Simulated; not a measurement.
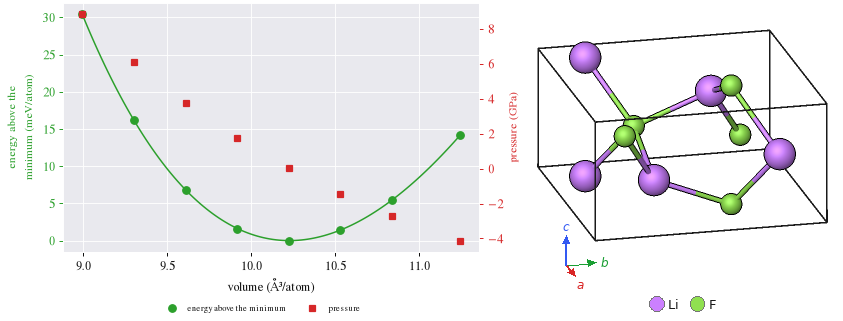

Method: third-order Birch-Murnaghan fit to density functional energies at scaled volumes of the given relaxed cell, shape and atoms relaxed at each volume (as far as symmetry leaves them free); energies count from the fitted minimum; plane waves with PAW datasets, Γ-centred k mesh. Level: PBE, no spin polarisation.

wave cutoff 420 eV; k mesh 4×4×8; occupations Gaussian; smearing width 0.02 eV.

Cell as given: a = 5.384 Å, b = 5.384 Å, c = 2.821 Å, α = 90.00°, β = 90.00°, γ = 90.00°; 8 atoms.

**Figure.** Energy above the minimum and pressure against volume for LiF, space group P4_32_12 (No. 96) (cell built by us, not taken from a database). The conventional cell is drawn beside the plot.

A third-order Birch–Murnaghan fit gives V0 = 10.23 Å³/atom, B0 = 52.8 GPa and B′ = 4.1. The energy above the minimum is 30.4 meV/atom at volume 8.995 Å³/atom and 14.2 meV/atom at 11.244 Å³/atom; the lowest computed point is at volume 10.222 Å³/atom (0.0 meV/atom), and no other minimum shows. The pressure falls from 8.82 GPa at volume 8.995 Å³/atom to −4.12 GPa at 11.244 Å³/atom, and changes sign near 10.23 Å³/atom.

Input of one of the runs behind the figure:
```
crystal:
  lattice:
    - [5.3840559183, 0.0, 0.0]
    - [0.0, 5.3840559183, 0.0]
    - [0.0, 0.0, 2.817716856]
  atoms:
    - { symbol: Li, position: [0.6631834645, 0.3368165355, 0.25] }
    - { symbol: Li, position: [0.3368165355, 0.6631834645, 0.75] }
    - { symbol: Li, position: [0.1631834645, 0.1631834645, 0.0] }
    - { symbol: Li, position: [0.8368165355, 0.8368165355, 0.5] }
    - { symbol: F, position: [0.8311387929, 0.1688612071, 0.75] }
    - { symbol: F, position: [0.1688612071, 0.8311387929, 0.25] }
    - { symbol: F, position: [0.3311387929, 0.3311387929, 0.5] }
    - { symbol: F, position: [0.6688612071, 0.6688612071, 0.0] }
basis:
  ecutwfc: 420
kpoints:
  mp_grid: { grid: [4, 4, 8] }
hamiltonian:
  xc: pbe
scf:
  occupations: { method: gaussian, width: 0.02 }
output:
  forces: true
  stress: true
  eigenvalues: true
  write_density: true
  write_potential: true
  elf: true
  volumetric_format: npy
relax:
  adjacent_minimum: "off"
  f_tol: 0.01
  max_steps: 80
  cell: { stress_tol: 0.05 }
```

Command:
```bash
dft run input.yaml --threads 1 --pin off --max-ram 2560MiB --backend cpu --events-out ev --progress --plain --runs-dir out
```

Wall time of the runs with 8 atoms in the input, where recorded: PBE fixed-volume relaxation (7 runs), 30 to 48 s each; PBE cell relaxation, 57 s. They ran on one thread of Intel Xeon at 2.5 GHz (Skylake/Cascade Lake). Each time covers all that its run computed. The hosts were shared with other jobs. The program was a development build.
